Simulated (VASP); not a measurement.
## Band-structure calculation, with input and output: MgSe

System: MgSe (F-43m, 2 atoms in the cell).
Method: DFT, r2SCAN, plane waves, PAW (VASP 6.6.1).

The structure was built on a prototype by a generator. The geometry comes from this level: r2SCAN (a point of a series of strains). It belongs to a series of runs on one base structure; here: hydrostatic strain -3.0%.

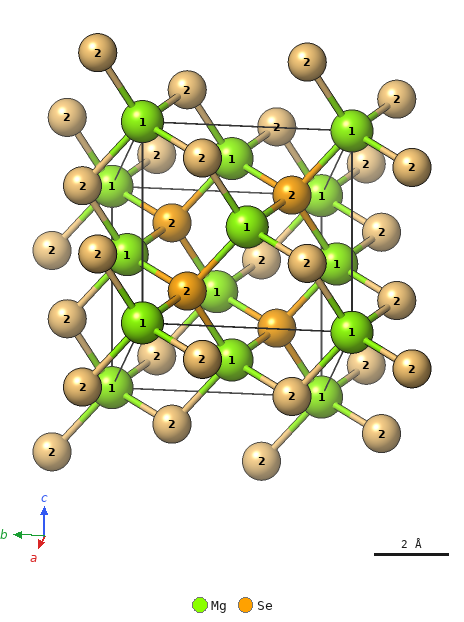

Figure 1. The structure (ball-and-stick view of the cell 4 times as large as that of the calculation, set on its symmetry axes, seen at an oblique angle; neighbours outside the cell are drawn fainter; atoms are numbered from 1 in the order of the input). An atom can appear more than once, as a periodic image. Near neighbours in the periodic cell (some may lie outside the picture): Mg has 4 Se at 2.50 Å; Se has 4 Mg at 2.50 Å.

### Summary

```tsv
quantity	value
outcome	converged
space group (tolerance 0.01 Å)	F-43m (216)
electrons treated	8
free energy	−21.3314 eV
Fermi energy	0.974 eV
band gap	3.76 eV
pressure	5.26 GPa
largest force (length of the vector)	under 0.001 eV/Å
hardware	1 CPU thread, shared host
wall time	44 s
peak memory	0.17 GiB
```

The cell is under a pressure of 5.3 GPa at this level, so it is not at its volume of zero pressure.

### INCAR
```
ENCUT = 520.000000
SIGMA = 0.010000
EDIFF = 1.00e-07
ALGO = Normal
METAGGA = R2SCAN
PREC = Accurate
IBRION = -1
ISIF = 2
ISMEAR = 0
NBANDS = 11
NELM = 120
NSW = 0
LASPH = .TRUE.
LCHARG = .TRUE.
LELF = .TRUE.
LWAVE = .FALSE.
LREAL = .FALSE.
```

### KPOINTS
```
KPOINTS created by Atomic Simulation Environment
0
Gamma
8 8 8
0 0 0
```

### KPOINTS_OPT
```
special points
6
Reciprocal
0.0000000000 0.0000000000 0.0000000000 1
-0.5000000000 -0.5000000000 0.0000000000 1
-0.3750000000 -0.3750000000 0.2500000000 1
-0.3750000000 0.0000000000 0.3750000000 1
0.0000000000 0.0000000000 0.5000000000 1
-0.5000000000 -0.2500000000 0.2500000000 1
```

### POSCAR
```
Mg Se
 1.0000000000000000
     0.0000000000000000    2.8843352416000001    2.8843352416000001
     2.8843352416000001    0.0000000000000000    2.8843352416000001
     2.8843352416000001    2.8843352416000001    0.0000000000000000
 Mg  Se
   1   1
Cartesian
  0.0000000000000000  0.0000000000000000  0.0000000000000000
  1.4421676208000000  1.4421676208000000  1.4421676208000000
```

Launched with:
```bash
mpirun -np 1 vasp_std
```

### OSZICAR
```
N       E                     dE             d eps       ncg     rms          rms(c)
DAV:   1     0.127929735657E+02    0.12793E+02   -0.33946E+03   638   0.589E+02
DAV:   2    -0.208567492534E+02   -0.33650E+02   -0.32030E+02   808   0.102E+02
DAV:   3    -0.227414872320E+02   -0.18847E+01   -0.18819E+01   790   0.263E+01
DAV:   4    -0.227523680997E+02   -0.10881E-01   -0.10880E-01   745   0.240E+00
DAV:   5    -0.227524641379E+02   -0.96038E-04   -0.96038E-04   782   0.224E-01    0.350E+00
DAV:   6    -0.213275912927E+02    0.14249E+01   -0.94170E-01   659   0.471E+00    0.247E+00
DAV:   7    -0.213230464106E+02    0.45449E-02   -0.26774E-01   704   0.235E+00    0.112E+00
DAV:   8    -0.213311417139E+02   -0.80953E-02   -0.83552E-03   757   0.656E-01    0.141E-01
DAV:   9    -0.213313900595E+02   -0.24835E-03   -0.10738E-03   764   0.159E-01    0.852E-02
DAV:  10    -0.213314415302E+02   -0.51471E-04   -0.89164E-05   713   0.785E-02    0.113E-02
DAV:  11    -0.213314426252E+02   -0.10950E-05   -0.27697E-06   765   0.110E-02    0.340E-03
DAV:  12    -0.213314429920E+02   -0.36686E-06   -0.48627E-07   727   0.385E-03    0.119E-03
DAV:  13    -0.213314429834E+02    0.86411E-08   -0.79791E-09   439   0.663E-04
   1 F= -.21331443E+02 E0= -.21331443E+02  d E =-.157204E-18
       N       E                     dE             ncg
DAV:   1     0.135415996533E+03   -0.14352E+04      132
DAV:   2    -0.545118543139E+02   -0.18993E+03      172
DAV:   3    -0.625654815190E+02   -0.80536E+01      167
DAV:   4    -0.626103313238E+02   -0.44850E-01      169
DAV:   5    -0.626107241833E+02   -0.39286E-03      167
DAV:   6    -0.626107306497E+02   -0.64665E-05      167
DAV:   7    -0.626107307727E+02   -0.12297E-06      164
DAV:   8    -0.626107307753E+02   -0.25395E-08      137
```

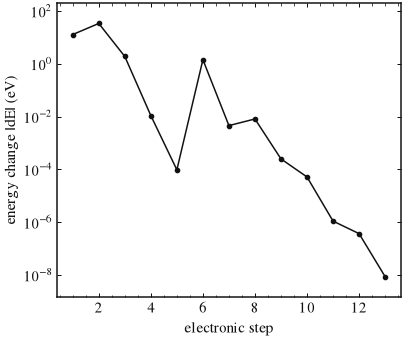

Figure 2. Convergence of the self-consistent field: energy change |dE| against the electronic step. It takes 13 electronic steps. The density is held fixed in the first few steps, and dE rises again when its update begins.

### Parts of OUTCAR
```
k-points           NKPTS =     29   k-points in BZ     NKDIM =     29   number of bands    NBANDS=     11

   NELECT =       8.0000    total number of electrons

   dimension x,y,z NGX =    30 NGY =   30 NGZ =   30
   dimension x,y,z NGXF=    60 NGYF=   60 NGZF=   60

  energy-cutoff  :      520.00
  volume of cell :       47.99
      direct lattice vectors                 reciprocal lattice vectors
     0.000000000  2.884335242  2.884335242    -0.173350168  0.173350168  0.173350168
     2.884335242  0.000000000  2.884335242     0.173350168 -0.173350168  0.173350168
     2.884335242  2.884335242  0.000000000     0.173350168  0.173350168 -0.173350168

 k-points in reciprocal lattice and weights: KPOINTS created by Atomic Simulation Env
   0.00000000  0.00000000  0.00000000       0.002
   0.12500000  0.00000000  0.00000000       0.016
   0.25000000  0.00000000  0.00000000       0.016
   0.37500000  0.00000000  0.00000000       0.016
   0.50000000  0.00000000  0.00000000       0.008
   0.12500000  0.12500000  0.00000000       0.012
   0.25000000  0.12500000  0.00000000       0.047
   0.37500000  0.12500000  0.00000000       0.047
   0.50000000  0.12500000  0.00000000       0.047
  -0.37500000  0.12500000  0.00000000       0.047
  -0.25000000  0.12500000  0.00000000       0.047
  -0.12500000  0.12500000  0.00000000       0.023
   0.25000000  0.25000000  0.00000000       0.012
   0.37500000  0.25000000  0.00000000       0.047
   0.50000000  0.25000000  0.00000000       0.047
  -0.37500000  0.25000000  0.00000000       0.047
  -0.25000000  0.25000000  0.00000000       0.023
   0.37500000  0.37500000  0.00000000       0.012
   0.50000000  0.37500000  0.00000000       0.047
  -0.37500000  0.37500000  0.00000000       0.023
   0.50000000  0.50000000  0.00000000       0.006
   0.37500000  0.25000000  0.12500000       0.047
   0.50000000  0.25000000  0.12500000       0.094
  -0.37500000  0.25000000  0.12500000       0.047
   0.50000000  0.37500000  0.12500000       0.047
  -0.37500000  0.37500000  0.12500000       0.094
  -0.25000000  0.37500000  0.12500000       0.047
  -0.37500000  0.50000000  0.12500000       0.023
  -0.25000000  0.50000000  0.25000000       0.012

 E-fermi :   0.9742

 k-point     1 :       0.0000    0.0000    0.0000
  band No.  band energies     occupation
      1     -11.4066      2.00000
      2       0.9167      2.00000
      3       0.9167      2.00000
      4       0.9167      2.00000
      5       4.6812      0.00000
      6       8.9229      0.00000
      7       8.9229      0.00000
      8       8.9229      0.00000
      9      12.0809      0.00000
     10      12.0809      0.00000
     11      14.2095      0.00000

 k-point     2 :       0.1250    0.0000    0.0000
  band No.  band energies     occupation
      1     -11.3154      2.00000
      2       0.1285      2.00000
      3       0.8502      2.00000
      4       0.8502      2.00000
      5       5.4091      0.00000
      6       8.7974      0.00000
      7       9.1207      0.00000
      8       9.1207      0.00000
      9      11.5040      0.00000
     10      11.5040      0.00000
     11      13.8086      0.00000

 k-point     3 :       0.2500    0.0000    0.0000
  band No.  band energies     occupation
      1     -11.0791      2.00000
      2      -1.2030      2.00000
      3       0.7011      2.00000
      4       0.7011      2.00000
      5       6.1765      0.00000
      6       9.1491      0.00000
      7       9.1491      0.00000
      8       9.1548      0.00000
      9      11.5587      0.00000
     10      11.5587      0.00000
     11      12.9547      0.00000

 k-point     4 :       0.3750    0.0000    0.0000
  band No.  band energies     occupation
      1     -10.8146      2.00000
      2      -2.2417      2.00000
      3       0.5656      2.00000
      4       0.5656      2.00000
      5       6.2044      0.00000
      6       8.7525      0.00000
      7       8.7525      0.00000
      8       9.9261      0.00000
      9      13.0100      0.00000
     10      13.0100      0.00000
     11      13.1845      0.00000

 k-point     5 :       0.5000    0.0000    0.0000
  band No.  band energies     occupation
      1     -10.6946      2.00000
      2      -2.6332      2.00000
      3       0.5129      2.00000
      4       0.5129      2.00000
      5       6.1398      0.00000
      6       8.5680      0.00000
      7       8.5680      0.00000
      8      10.1005      0.00000
      9      14.1488      0.00000
     10      14.8425      0.00000
     11      14.8425      0.00000

 [... the levels of 23 k-points are left out ...]

 k-point    29 :      -0.2500    0.5000    0.2500
  band No.  band energies     occupation
      1     -10.4512      2.00000
      2      -1.7253      2.00000
      3      -1.2382      2.00000
      4      -0.6615      2.00000
      5       6.6339      0.00000
      6       9.3681      0.00000
      7       9.4027      0.00000
      8       9.5117      0.00000
      9      14.1641      0.00000
     10      15.3688      0.00000
     11      15.8176      0.00000

  Total        1.5742417      1.5742417      1.5742417      0.0000000     -0.0000000      0.0000000
  in kB       52.5550893     52.5550893     52.5550893      0.0000000     -0.0000000      0.0000000
  external PRESSURE =      52.5550893 kB  Pullay stress =       0.0000000 kB

 POSITION                                       TOTAL-FORCE (eV/Angst)
 -----------------------------------------------------------------------------------
      0.00000      0.00000      0.00000         0.000000      0.000000      0.000000
      1.44217      1.44217      1.44217        -0.000000     -0.000000     -0.000000
 -----------------------------------------------------------------------------------
    total drift:                                0.000010      0.000010      0.000010

  FREE ENERGIE OF THE ION-ELECTRON SYSTEM (eV)
  ---------------------------------------------------
  free  energy   TOTEN  =       -21.3314429834 eV

  energy  without entropy=      -21.3314429834  energy(sigma->0) =      -21.33144298
```

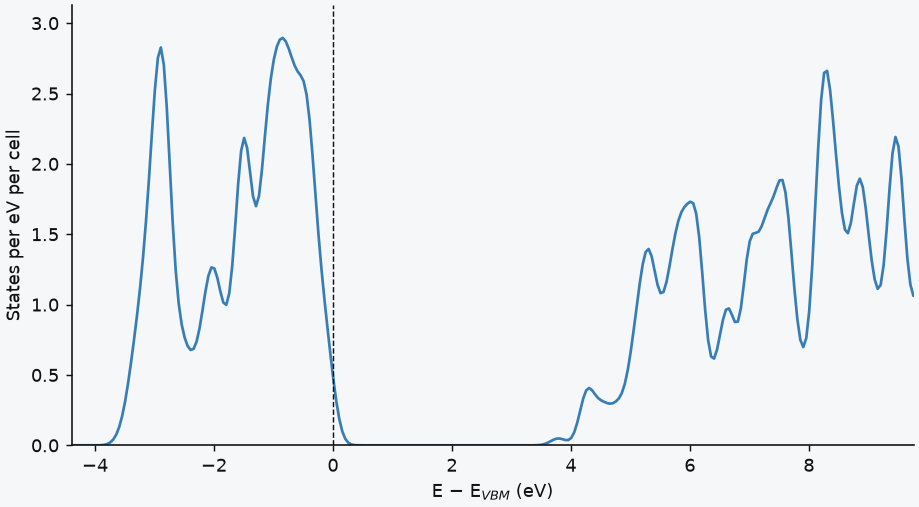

Figure 3. Density of states (the curve is built from the levels of the k mesh with Gaussians 0.3 eV wide, which also blur the band edges), with energies from the valence-band top. There is a gap of 3.76 eV on the k-point mesh. Small ripples come from the finite k-point mesh.

Hardware: one MPI rank of Intel Xeon Platinum 8488C. The machine was shared with other jobs.
